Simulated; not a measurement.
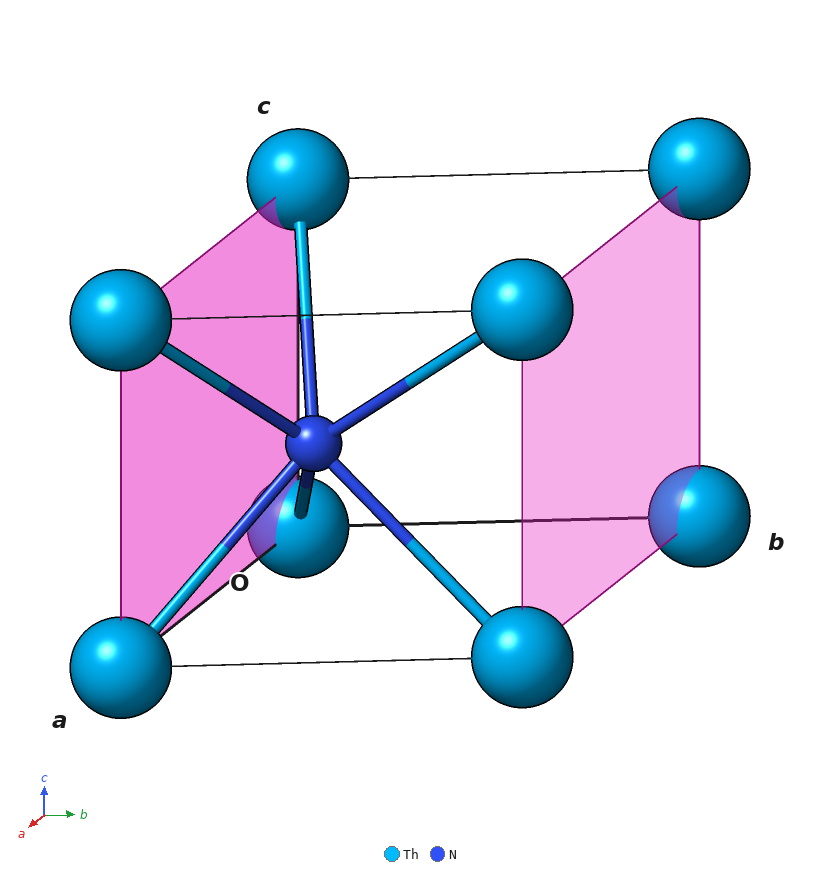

Every member of one family of equally spaced planes, hx + ky + lz = a whole number, that cuts the unit cell is shaded (one member passes through the origin O). Crystal: ThN, the end point of a relaxation at fixed volume with DFT PBEsol, scalar-relativistic, plane waves, PAW; the starting structure was generated, so it need not be a known form of this composition. All values are computed from the atomic coordinates in the standard setting (tolerance 0.002 Å).

a = 3.451 Å, b = 3.451 Å, c = 3.236 Å, α = 90.00°, β = 90.00°, γ = 120.00°.

Q: Which (hkl) family is drawn?

A: (0 1 0), in four indices (0 1 −1 0); the opposite sign names the same planes. The member next to the origin meets the axes a never, b at 1, c never.

Q: What is the spacing?

A: d = 2.989 Å.

Q: Which atoms of the cell lie in these planes (within 0.03 Å)?

A: The Th atom.

Q: The space group is P-6m2 (No. 187). How many reflections hkl are equivalent to this one (itself included), and does it occur?

A: 6 reflections are equivalent in the Laue class 6/mmm. The space group allows the reflection.

Cost: the PBEsol fixed-volume relaxation behind this (2 atoms in its input) took 7.9 s on 4 threads (processor not recorded). Command: `dft run input.yaml --threads 4 --pin off --max-ram 4096MiB --backend cpu --events-out ev --progress --plain --runs-dir out`. The program was a development build.
